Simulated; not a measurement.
## Geometry relaxation, with input and output: ZnSe

ZnSe (P3₁21, 6 atoms in the cell), computed with DFT PBE, scalar-relativistic, plane waves, PAW, no spin polarisation.

The structure was made by a generator, so it may or may not be a known phase. Figures and captions count atoms from 1; the log counts them from 0 in places.

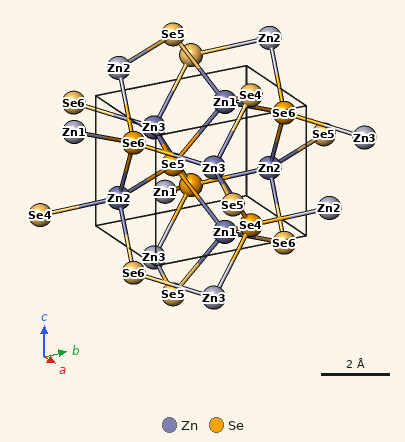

The starting structure (ball-and-stick view of the cell of the calculation, seen slightly off an axis; neighbours outside the cell are drawn fainter; atoms are numbered from 1 in the order of the input). Near neighbours in the crystal (not all of them lie inside the picture): Zn has 4 Se at 2.50 to 2.51 Å; Se has 4 Zn at 2.50 to 2.51 Å.

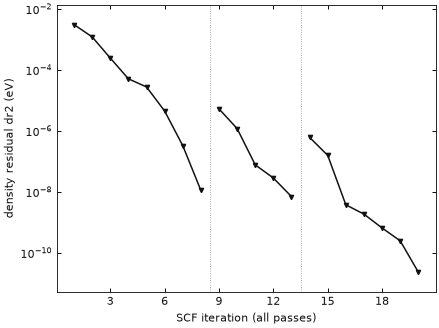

Convergence of the self-consistent field: density residual dr2 against the SCF iteration. The dotted lines part the SCF passes of the relaxation: geometry steps, rejected trials and re-solves on a re-selected basis. The passes take 8, 5 and 7 iterations.

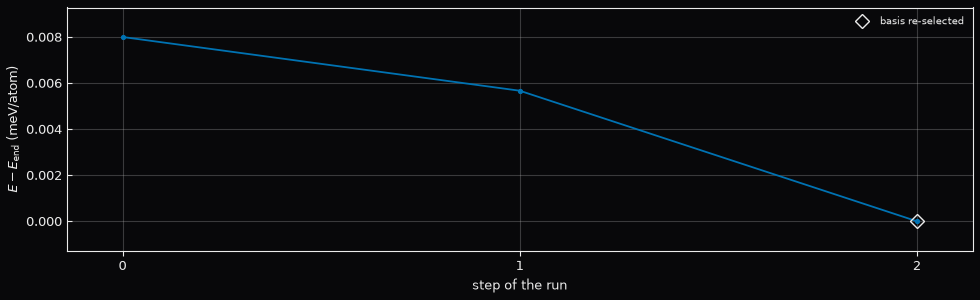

Progress of the relaxation, step by step (the first geometry is step 0 here and step 1 in the log). No atom moves by more than 0.005 Å relative to the cell. The volume changes by +0.1 %, with a = b 6.393 → 6.395 Å (0.0 %), c stays at 3.901 Å. The space group stays P3_121 (No. 152). Over 1 geometry step the energy falls by next to nothing (0.0 meV per atom). Largest force component: 0.0099 eV/Å at the start, 0.0066 eV/Å at the end. The pressure goes from 0.05 to 0.01 GPa. A last SCF at the same geometry on a re-selected plane-wave basis shifts the energy by next to nothing (0.0 meV per atom). (Atoms are counted from 1 in the order of the input.)

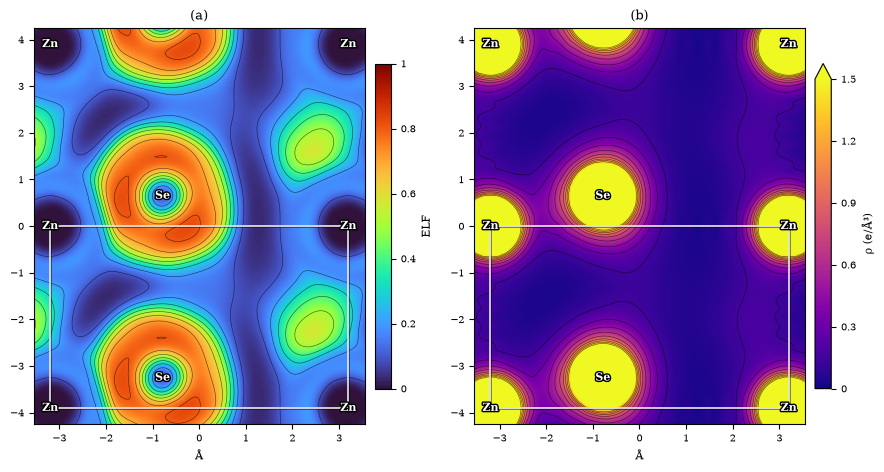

(a) ELF; (b) valence electron density on the (010) plane of the conventional cell. Atoms in the plane: Zn and Se. Zn–Se (2.50 Å): the density is about 0.42 e/Å³ at the midpoint; the ELF is about 0.60 at the midpoint. Away from the nuclei the density in this plane falls to 0.02 e/Å³ at its lowest. The fields are those of the smooth PAW valence density.

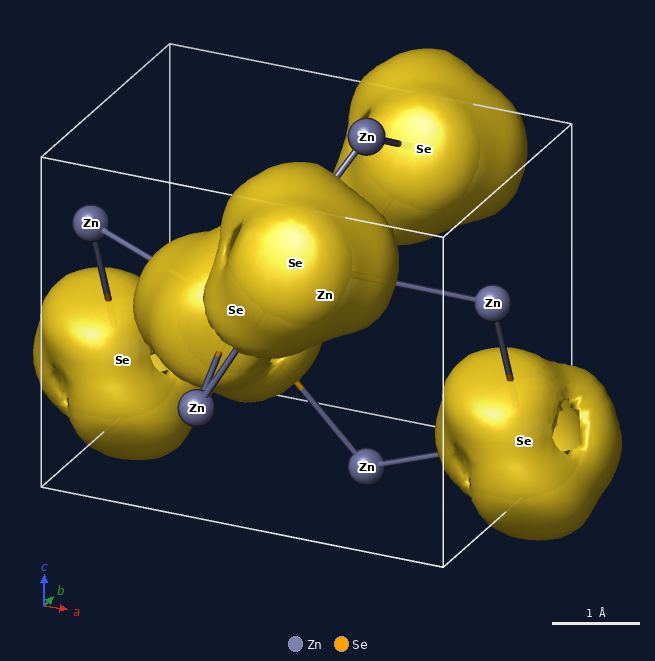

Isosurface of the electron localisation function at 0.75 (yellow), seen slightly off an axis. Only the valence region is drawn (cores and ρ < 0.01 e/Å³ removed). Sticks mark near contacts. The outline is the cell set on symmetry axes. Along the contacts the grid gives the following. Zn–Se (2.50 Å): the ELF is about 0.60 at the midpoint.

The input and output of the run follow.

### Input
```yaml
crystal:
  lattice:
    - [6.3925911191, 0.0, 0.0]
    - [-3.1962955595, 5.5361463051, 0.0]
    - [0.0, 0.0, 3.9014754455]
  atoms:
    - { symbol: Zn, position: [0.6135456714, 0.6135456714, 0.0] }
    - { symbol: Zn, position: [0.3864543286, 0.0, 0.3333333333] }
    - { symbol: Zn, position: [0.0, 0.3864543286, 0.6666666667] }
    - { symbol: Se, position: [0.0, 0.6323664643, 0.1666666667] }
    - { symbol: Se, position: [0.3676335357, 0.3676335357, 0.5] }
    - { symbol: Se, position: [0.6323664643, 0.0, 0.8333333333] }
basis:
  ecutwfc: 420
kpoints:
  mp_grid: { grid: [6, 6, 8] }
hamiltonian:
  xc: pbe
scf:
  occupations: { method: gaussian, width: 0.02 }
output:
  forces: true
  stress: true
  eigenvalues: true
  write_density: true
  write_potential: true
  elf: true
  volumetric_format: npy
relax:
  adjacent_minimum: "off"
  f_tol: 0.01
  max_steps: 80
  cell: { stress_tol: 0.05 }
```

Command:
```bash
dft run input.yaml --threads 1 --pin off --max-ram 2560MiB --backend cpu --events-out ev --progress --plain --runs-dir out
```

### What the program printed
```
Engine: dft, aarch64-unknown-linux-gnu
Pseudopotentials: kind: paw
Pseudopotential: Zn, paw, valence charge 12, recommended cutoff 420 eV (normal), Zn.paw
Pseudopotential: Se, paw, valence charge 16, recommended cutoff 420 eV (normal), Se.paw
Functional definition: PBE
  parameter kappa = 0.804
  parameter beta = 0.06672455060314922
  exchange = pbe_x(kappa = kappa, mu = beta*pi^2/3)
  correlation = pbe_c(beta = beta)
Crystal: 6 atoms, lattice volume = 138.074 Å³
Basis set: ecut = 420 eV, 2737 PW (Γ), exchange–correlation on 90×90×54 points (8 copies of the dense FFT grid, shifted against one another)
Bands: 51, of which v1, the nominal top of the filled ones, is band 42 counted from 1 (41 counted from 0)
Symmetry: 6 space group operations
Space group: P3121 (ITA 152), of the structure as read, at distance tolerance 5.2e-5 Å
k-points: 44 of 288 (time reversal used)
Non-local potential: Zn, projectors of the file, l = 0: 2, l = 1: 2, l = 2: 3, l = 3: 1
Non-local potential: Se, projectors of the file, l = 0: 2, l = 1: 2, l = 2: 3, l = 3: 1
PAW form: soft (Blöchl's): semilocal exchange-correlation on the pseudo side does not see the compensation charge
PAW one-centre angular grid: Zn, 590 points (default); XC on 64 Gauss nodes
PAW one-centre angular grid: Se, 590 points (default); XC on 64 Gauss nodes
Initial density: superposition of atomic densities (neutral atoms: chi_scale 0, normalization atom), corrected by the library's trained network
Initial wavefunctions: pseudopotential atomic-orbital guess
Functional: x = pbe(κ = 0.804, μ = 0.2195149727645171), c = pbe(β = 0.06672455060314922)
SCF iter   1: F=—  HF=-26367.956026 eV  |F-HF|=—  |Δ(HF+E_count)|=         —  Δρ=1.21e-3  dr2=3.08e-3  ethr=1.77e-3  ⟨swp⟩=6.7  Hψ=9097  notcnv=0  defer=2
preconditioner: auto → Resta (q_TF=auto, 2.511 Å⁻¹)  ε∞=5.6  [insulator: Δε(μ)=0.990 eV  Ē_g=10.878 eV  σ=0.020 eV  W_gap=1.00  n_scr=32 (ndim 8)  ℏωp=23.2 eV  f_vac=0.096  D(μ)=0.00/eV (n_scr^D=0)  ε∞_Penn≈5.6]
SCF iter   2: F=—  HF=-26367.955557 eV  |F-HF|=—  |Δ(HF+E_count)|=   4.69e-4  Δρ=6.66e-4  dr2=1.22e-3  ethr=3.67e-6  ⟨swp⟩=2.5  Hψ=4410  notcnv=0  defer=98
SCF iter   3: F=—  HF=-26367.955731 eV  |F-HF|=—  |Δ(HF+E_count)|=   1.74e-4  Δρ=3.88e-4  dr2=2.47e-4  ethr=1.46e-6  ⟨swp⟩=2.0  Hψ=4196  notcnv=0  defer=98
SCF iter   4: F=—  HF=-26367.955570 eV  |F-HF|=—  |Δ(HF+E_count)|=   1.62e-4  Δρ=1.57e-4  dr2=5.14e-5  ethr=2.93e-7  ⟨swp⟩=2.0  Hψ=3946  notcnv=0  defer=98
SCF iter   5: F=—  HF=-26367.955646 eV  |F-HF|=—  |Δ(HF+E_count)|=   7.63e-5  Δρ=1.36e-4  dr2=2.78e-5  ethr=6.12e-8  ⟨swp⟩=2.0  Hψ=3946  notcnv=0  defer=98
SCF iter   6: F=—  HF=-26367.955636 eV  |F-HF|=—  |Δ(HF+E_count)|=   1.03e-5  Δρ=4.29e-5  dr2=4.51e-6  ethr=3.31e-8  ⟨swp⟩=2.0  Hψ=3946  notcnv=0  defer=98
SCF iter   7: F=—  HF=-26367.955640 eV  |F-HF|=—  |Δ(HF+E_count)|=   4.65e-6  Δρ=1.36e-5  dr2=3.30e-7  ethr=5.37e-9  ⟨swp⟩=2.0  Hψ=3946  notcnv=0  defer=98
SCF iter   8: F=-26367.955641 eV  HF=-26367.955641 eV  |F-HF|=2.92e-8  |Δ(HF+E_count)|=   6.72e-7  Δρ=2.93e-6  dr2=1.12e-8  ethr=1.19e-10  ⟨swp⟩=12.9  Hψ=16749  notcnv=0
SCF 1 converged in 8 iterations: F = -26367.955641 eV  dr2 = 1.12e-8
  Residual-converged pass: ⟨swp⟩=1.0  Hψ=2421  notcnv=0  max |occ|·‖R‖ = 7.0e-9 eV (tolerance 1.0e-8 eV)  dr2=1.12e-8  dr2_onsite=2.73e-9  max |Δocc| = 4.3e-282
  greatest PAW one-centre occupation: 1.000 electrons in one spin orbital (limit 2), on the Se atom at site 5 (counted from 0), in its partial waves of l = 2
relax step   1: F+E_penalty+E_count = -26367.95564097 eV  Δ(F+E_penalty+E_count) = +0.000e0 eV  max|allowed force component| = 9.915e-3 eV/Å  Δτ_max = 0.0000 Å  P = +0.045 GPa  Ω = 138.074 Å³  (8 SCF iters, dr2 threshold 1.00e-7 eV, accepted)
Crystal: 6 atoms, lattice volume = 138.174 Å³
Initial density: handed on by an earlier stage of this run
Initial wavefunctions: those handed on with the density
iter 1 solved again at ethr=5.91e-9 eV; its pass at ethr=3.10e-3 eV (dr2=4.97e-6 eV) is discarded
SCF iter   1: F=—  HF=-26367.955611 eV  |F-HF|=—  |Δ(HF+E_count)|=         —  Δρ=7.35e-5  dr2=5.30e-6  ethr=5.91e-9  ⟨swp⟩=2.0  Hψ=9185  notcnv=0
preconditioner: auto → Resta (q_TF=auto, 2.511 Å⁻¹)  ε∞=5.6  [insulator: Δε(μ)=0.998 eV  Ē_g=10.875 eV  σ=0.020 eV  W_gap=1.00  n_scr=32 (ndim 8)  ℏωp=23.2 eV  f_vac=0.094  D(μ)=0.00/eV (n_scr^D=0)  ε∞_Penn≈5.6]
SCF iter   2: F=—  HF=-26367.955655 eV  |F-HF|=—  |Δ(HF+E_count)|=   4.42e-5  Δρ=3.48e-5  dr2=1.20e-6  ethr=5.91e-9  ⟨swp⟩=2.0  Hψ=2883  notcnv=0
SCF iter   3: F=—  HF=-26367.955655 eV  |F-HF|=—  |Δ(HF+E_count)|=   2.80e-7  Δρ=7.33e-6  dr2=7.74e-8  ethr=1.43e-9  ⟨swp⟩=2.0  Hψ=3225  notcnv=0
SCF iter   4: F=—  HF=-26367.955655 eV  |F-HF|=—  |Δ(HF+E_count)|=   4.73e-9  Δρ=5.39e-6  dr2=2.86e-8  ethr=1.47e-11  ⟨swp⟩=8.7  Hψ=13696  notcnv=0
SCF iter   5: F=-26367.955655 eV  HF=-26367.955655 eV  |F-HF|=2.46e-9  |Δ(HF+E_count)|=   6.24e-9  Δρ=2.20e-6  dr2=7.05e-9  ethr=1.47e-11  ⟨swp⟩=7.0  Hψ=12290  notcnv=0
SCF 2 converged in 5 iterations: F = -26367.955655 eV  dr2 = 7.05e-9
  greatest PAW one-centre occupation: 1.000 electrons in one spin orbital (limit 2), on the Se atom at site 4 (counted from 0), in its partial waves of l = 2
relax step   2: F+E_penalty+E_count = -26367.95565500 eV  Δ(F+E_penalty+E_count) = -1.402e-5 eV  max|allowed force component| = 6.581e-3 eV/Å  Δτ_max = 0.0006 Å  P = +0.008 GPa  Ω = 138.174 Å³  energy of the carried Pulay correction = -3.369e-5 eV  (5 SCF iters, dr2 threshold 1.24e-8 eV, accepted)
Initial wavefunctions: pseudopotential atomic-orbital guess (no wavefunctions were taken with the density)
iter 1 solved again at ethr=7.46e-8 eV; its pass at ethr=3.10e-3 eV (dr2=6.27e-5 eV) is discarded
SCF iter   1: F=—  HF=-26367.954845 eV  |F-HF|=—  |Δ(HF+E_count)|=         —  Δρ=1.45e-4  dr2=6.17e-7  ethr=7.46e-8  ⟨swp⟩=3.0  Hψ=15931  notcnv=0
SCF iter   2: F=—  HF=-26367.955486 eV  |F-HF|=—  |Δ(HF+E_count)|=   6.41e-4  Δρ=7.36e-5  dr2=1.58e-7  ethr=7.35e-10  ⟨swp⟩=2.0  Hψ=3249  notcnv=0
SCF iter   3: F=—  HF=-26367.955689 eV  |F-HF|=—  |Δ(HF+E_count)|=   2.03e-4  Δρ=3.08e-6  dr2=3.78e-9  ethr=1.88e-10  ⟨swp⟩=2.0  Hψ=3428  notcnv=0
SCF iter   4: F=—  HF=-26367.955689 eV  |F-HF|=—  |Δ(HF+E_count)|=   1.99e-7  Δρ=1.16e-6  dr2=1.87e-9  ethr=4.50e-12  ⟨swp⟩=2.0  Hψ=4092  notcnv=0
SCF iter   5: F=—  HF=-26367.955689 eV  |F-HF|=—  |Δ(HF+E_count)|=   4.75e-9  Δρ=4.32e-7  dr2=6.56e-10  ethr=2.23e-12  ⟨swp⟩=2.0  Hψ=3232  notcnv=0
SCF iter   6: F=—  HF=-26367.955689 eV  |F-HF|=—  |Δ(HF+E_count)|=   1.28e-9  Δρ=2.46e-7  dr2=2.49e-10  ethr=1.00e-12  ⟨swp⟩=2.9  Hψ=4125  notcnv=0
SCF iter   7: F=-26367.955689 eV  HF=-26367.955689 eV  |F-HF|=2.55e-11  |Δ(HF+E_count)|=  2.58e-10  Δρ=7.22e-8  dr2=2.34e-11  ethr=1.00e-12  ⟨swp⟩=4.2  Hψ=10445  notcnv=0
SCF 3 converged in 7 iterations: F = -26367.955689 eV  dr2 = 2.34e-11
relax step   3: F+E_penalty+E_count = -26367.95568925 eV  Δ(F+E_penalty+E_count) = -3.425e-5 eV  max|allowed force component| = 6.592e-3 eV/Å  Δτ_max = 0.0000 Å  P = +0.008 GPa  Ω = 138.174 Å³  stress off target by 1.64e-2 GPa  SCF on the basis re-selected at this cell (its energy is not comparable with the rows above)  (7 SCF iters)
basis re-selected at this cell: Δ(F+E_penalty+E_count) = -3.425e-5 eV, ΔP = -0.000 GPa vs the last step (what re-selecting the basis moved, of the pressure what is left beyond the Pulay correction that the steps carried, after the strain that the cell walked since its last selection, with what the two solves' SCF thresholds leave and, on support functions, any second-order correction that the steps lacked; it is no measure of the basis error at this ecutwfc). This SCF's stress stands 1.64e-2 GPa from its target on what of the cell is left free (relax.cell.stress_tol is 5.00e-2 GPa) and its largest allowed force component is 6.59e-3 eV/Å (relax.f_tol is 1.00e-2 eV/Å): within both
SCF converged after 7 iterations
Free energy (F): -26367.955689 eV
Harris-Foulkes:  -26367.955689 eV  (|F-HF|=2.55e-11)
Internal energy: -26367.955689 eV  (E = F + TS)
E sigma→0 (E₀):  -26367.955689 eV
Fermi energy:    7.040230 eV
--- Per-component energies (eV) ---
  E_band       = -1152.842145
  E_kinetic    = 747.712775
  E_local      = -13289.540131  (includes V_loc(G=0)·N_el)
  E_nonlocal   = 56.944494
  E_hartree    = 6159.371358
  E_xc         = -722.686548
  E_vxc        = -448.452149  (∫ρ·V_xc dr)
  E_paw        = -11220.150150  (= ΣΔE_a)
  E_vpaw       = -538.247420  (= ΣTr[D̂ρ^β])
  E_aug_tail   = -0.002739  (compensation charges beyond the density's cutoff)
  E_ewald      = -8099.604747
  E_smearing   = -0.000000  (= −TS)
  E_closure    = -0.000000  (closes the sum)
  Σ components = -26367.955689   (vs F -26367.955689, Δ=0.00e0)
--- Forces (eV/Å), atoms counted from 1 ---
  atom   1  Zn    -0.00329596    -0.00570877    -0.00000000
  atom   2  Zn     0.00659192    -0.00000000     0.00000000
  atom   3  Zn    -0.00329596     0.00570877     0.00000000
  atom   4  Se     0.00201299    -0.00348660     0.00000000
  atom   5  Se     0.00201299     0.00348660    -0.00000000
  atom   6  Se    -0.00402598     0.00000000     0.00000000
  max |Σ_I F_I| component: 4.29e-17 eV/Å
--- Stress (GPa, compression-positive) ---
        0.016426      -0.000000       0.000000
       -0.000000       0.016426      -0.000000
        0.000000      -0.000000      -0.008990
  P = ⅓ Tr σ = 0.0080 GPa (0.080 kbar)
--- Band table (eV; the first three rows and the last of 44) ---
  k-point 0: bands = ["-40.1952", "-40.1951", "-40.1951", "-40.1916", "-40.1916", "-40.1915", "-40.1786", "-40.1786", "-40.1786", "-40.1536", "-40.1535", "-40.1535", "-40.1503", "-40.1503", "-40.1500", "-6.5364", "-5.4996", "-5.4996", "0.0723", "0.0723", "0.2264", "0.2486", "0.3091", "0.3091", "0.3661", "0.3661", "0.3784", "0.3887", "0.4197", "0.4197", "0.4853", "0.6634", "0.6634", "2.0346", "2.0346", "2.4182", "4.3266", "5.6140", "5.6140", "6.5406", "6.5406", "6.5412", "7.5391", "10.6733", "10.6733", "12.3919", "12.3919", "12.6388", "13.1121", "13.5646", "13.5646"]
  k-point 1: bands = ["-40.1952", "-40.1951", "-40.1951", "-40.1917", "-40.1916", "-40.1915", "-40.1786", "-40.1786", "-40.1786", "-40.1536", "-40.1536", "-40.1535", "-40.1504", "-40.1503", "-40.1500", "-6.4616", "-5.5068", "-5.4414", "0.0770", "0.0910", "0.2052", "0.2700", "0.2854", "0.3175", "0.3652", "0.3859", "0.3861", "0.4062", "0.4147", "0.4238", "0.4593", "0.6537", "0.6930", "2.0004", "2.2016", "2.5411", "4.3158", "4.7046", "5.5782", "5.6239", "6.3236", "6.5086", "8.4436", "11.0903", "11.2494", "11.4480", "12.0126", "12.4281", "13.3700", "13.8297", "13.9571"]
  k-point 2: bands = ["-40.1952", "-40.1952", "-40.1950", "-40.1917", "-40.1916", "-40.1915", "-40.1785", "-40.1785", "-40.1785", "-40.1536", "-40.1536", "-40.1535", "-40.1504", "-40.1502", "-40.1500", "-6.2558", "-5.4997", "-5.3401", "0.1045", "0.1246", "0.1825", "0.2678", "0.2921", "0.3150", "0.3419", "0.4041", "0.4099", "0.4139", "0.4254", "0.4394", "0.4437", "0.6504", "0.7390", "2.0018", "2.5425", "2.7853", "3.8491", "4.0275", "4.7848", "4.8858", "5.8121", "6.2211", "9.3877", "10.3265", "10.6186", "11.2528", "12.9208", "13.0538", "13.6299", "14.1487", "14.1754"]
  k-point 43: bands = ["-40.1952", "-40.1951", "-40.1951", "-40.1916", "-40.1916", "-40.1916", "-40.1783", "-40.1783", "-40.1783", "-40.1536", "-40.1536", "-40.1536", "-40.1502", "-40.1502", "-40.1500", "-5.5817", "-5.5114", "-5.5114", "-0.0009", "0.1542", "0.1542", "0.2395", "0.3032", "0.3300", "0.3300", "0.3833", "0.3833", "0.4828", "0.4828", "0.5007", "0.5959", "0.6372", "0.6372", "1.4545", "2.1479", "2.1479", "4.4104", "4.4104", "5.1510", "5.1510", "5.1855", "5.3528", "9.5706", "9.5706", "10.1797", "11.2056", "12.9193", "12.9193", "13.1358", "13.1358", "13.2062"]
--- Relaxed structure (2 steps of the walk, 2 accepted, 1 SCFs on fresh bases) ---
  F+E_penalty+E_count = -26367.95568925 eV   max|allowed force component| = 6.592e-3 eV/Å   (the final SCF, on the basis selected at the relaxed cell)
  cell:  # Å, volume = 138.1737 Å³
    - [6.395060163934959, -2.8878431440969594e-11, 3.928431181540675e-20]
    - [-3.19753008194247, 5.53828456071199, -7.856862363019954e-20]
    - [2.397568921351728e-20, -4.152711186429354e-20, 3.9012642805074615]
  atoms:
    - { symbol: Zn, position: [0.6134504597401975, 0.6134504597401976, 2.886670172519951e-21] }
    - { symbol: Zn, position: [0.3865495402598026, 9.71630139701076e-22, 0.3333333333333333] }
    - { symbol: Zn, position: [5.55111512312578e-17, 0.3865495402598027, 0.6666666666666666] }
    - { symbol: Se, position: [1.1102230246251564e-16, 0.6323371398139505, 0.16666666666666663] }
    - { symbol: Se, position: [0.36766286018605, 0.36766286018605, 0.5] }
    - { symbol: Se, position: [0.6323371398139502, 3.5710343336442665e-21, 0.8333333333333334] }
```

### Trajectory as extended XYZ (Å, eV, eV/Å), 3 frames, from step=1 to step=3
```
6
Lattice="6.3926 0.0000 0.0000 -3.1963 5.5361 0.0000 0.0000 0.0000 3.9015" Properties=species:S:1:pos:R:3:forces:R:3 step=1 energy=-26367.95564 pressure_GPa=0.05
Zn    1.9611    3.3967    0.0000   -0.0050  -0.0086   0.0000
Zn    2.4704    0.0000    1.3005    0.0099   0.0000   0.0000
Zn   -1.2352    2.1395    2.6010   -0.0050   0.0086   0.0000
Se   -2.0212    3.5009    0.6502    0.0040  -0.0070   0.0000
Se    1.1751    2.0353    1.9507    0.0040   0.0070   0.0000
Se    4.0425    0.0000    3.2512   -0.0081   0.0000   0.0000
6
Lattice="6.3951 0.0000 0.0000 -3.1975 5.5383 0.0000 0.0000 0.0000 3.9013" Properties=species:S:1:pos:R:3:forces:R:3 step=2 energy=-26367.95566 pressure_GPa=0.01
Zn    1.9615    3.3975    0.0000   -0.0033  -0.0057   0.0000
Zn    2.4720    0.0000    1.3004    0.0066   0.0000   0.0000
Zn   -1.2360    2.1408    2.6008   -0.0033   0.0057   0.0000
Se   -2.0219    3.5021    0.6502    0.0020  -0.0035   0.0000
Se    1.1756    2.0362    1.9506    0.0020   0.0035   0.0000
Se    4.0438    0.0000    3.2511   -0.0040   0.0000   0.0000
6
Lattice="6.3951 0.0000 0.0000 -3.1975 5.5383 0.0000 0.0000 0.0000 3.9013" Properties=species:S:1:pos:R:3:forces:R:3 step=3 energy=-26367.95569 pressure_GPa=0.01
Zn    1.9615    3.3975    0.0000   -0.0033  -0.0057   0.0000
Zn    2.4720    0.0000    1.3004    0.0066   0.0000   0.0000
Zn   -1.2360    2.1408    2.6008   -0.0033   0.0057   0.0000
Se   -2.0219    3.5021    0.6502    0.0020  -0.0035   0.0000
Se    1.1756    2.0362    1.9506    0.0020   0.0035   0.0000
Se    4.0438    0.0000    3.2511   -0.0040   0.0000   0.0000
```

### Key numbers

```tsv
quantity	value
outcome	converged
space group (tolerance 0.01 Å)	P3₁21 (152)
electrons treated	84
free energy	−26367.9557 eV
Fermi energy	7.040 eV
gap on the k-point mesh	1.00 eV
pressure	0.01 GPa
final volume	138.17 Å³
largest force (length of the vector) at the end	0.007 eV/Å
final cell	a = 6.395 Å, b = 6.395 Å, c = 3.901 Å, α = 90.00°, β = 90.00°, γ = 120.00°
hardware	1 thread of Arm Neoverse V1, 24 GiB of memory available, shared host
wall time	2.1 min
peak memory	0.51 GiB
```
